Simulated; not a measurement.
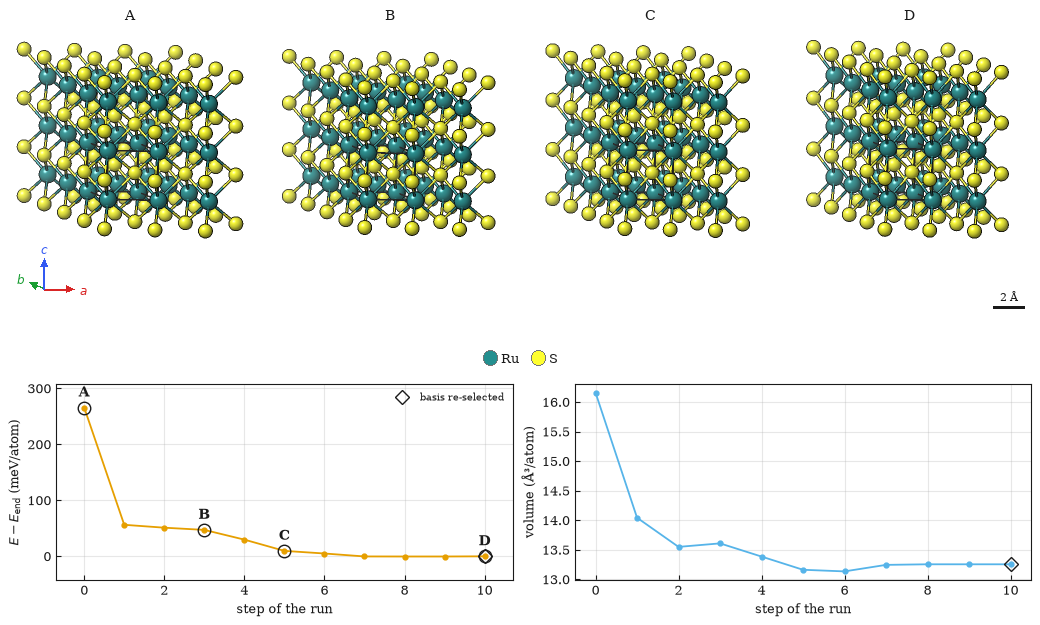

Frames of a relaxation of a crystal of RuS (a generated structure, set up in P-6m2), marked on the history of the run. A ball-and-stick model of the cell of the calculation, repeated 2 × 3 × 2 with one cell outlined, seen slightly off an axis.

The run lets cell and atoms move.

Method: Kohn-Sham DFT of a periodic cell, LDA, built-in PAW.

Input
```yaml
crystal:
  lattice:
    - [3.36896832, 0.0, 0.0]
    - [-1.68448416, 2.91761215, 0.0]
    - [0.0, 0.0, 3.28794617]
  atoms:
    - { symbol: Ru, position: [0.0, 0.0, 0.0] }
    - { symbol: S, position: [0.6666666667, 0.3333333333, 0.5] }
hamiltonian:
  xc: lda
  pseudopotentials: { kind: paw }
kpoints:
  mp_grid: { grid: [7, 7, 6] }
scf:
  occupations: { method: fermi_dirac, width: 0.05 }
output:
  forces: true
  stress: true
  eigenvalues: true
relax:
  f_tol: 0.01
  max_steps: 40
  cell: { stress_tol: 0.05 }
```

Command:
```bash
dft run input.yaml --threads 2 --pin off --max-ram 5632MiB --backend cpu --events-out ev --progress --plain --runs-dir out
```

### What happens along the run?

After 9 accepted moves (10 points after the start) the energy has fallen by 266 meV per atom. All forces vanish by symmetry, so only the cell relaxes. The pressure goes from −23.64 to 0.01 GPa. The SCF was repeated once at an unchanged geometry on a basis and grid sized afresh for the cell, which shifted the energy by 0.3 meV per atom at most. No atom moves by more than 0.005 Å relative to the cell. The drawn cell changes as follows: a = b 3.369 → 2.990 Å (−11.3 %), c 3.288 → 3.425 Å (+4.2 %); the volume changes by −18.0 %. Near-neighbour distances that change, for instance: Ru–S 2.547 → 2.432 Å. Bond angles that change, for instance: S–Ru–S 80.4° → 89.5°, Ru–S–Ru 80.4° → 89.5°, Ru–S–Ru 82.8° → 75.9°. The space group stays P-6m2 (No. 187). The run took 10 s on 2 threads of Arm Neoverse V1, on a shared host, peak memory 0.3 GiB. Energy changes below include the shifts from bases selected anew. From step 0 to 3: volume −15.8 %, energy −219 meV per atom. From step 3 to 5: volume −3.3 %, energy −37.5 meV per atom. From step 5 to 10: volume +0.7 %, energy −9.7 meV per atom.

```csv
step,"E − E(0), meV/atom","pressure, GPa","volume, Å³/atom",note
0,0.00,-23.64,16.159,
1,-209.50,-5.01,14.045,
2,-214.67,2.19,13.551,
3,-218.60,0.53,13.610,
4,-236.00,2.08,13.387,
5,-256.11,3.63,13.164,
6,-260.79,0.86,13.137,
7,-266.05,-0.03,13.247,
8,-266.16,0.02,13.257,
9,-266.16,0.00,13.257,
10,-265.84,0.01,13.257,"same geometry, new basis"
```
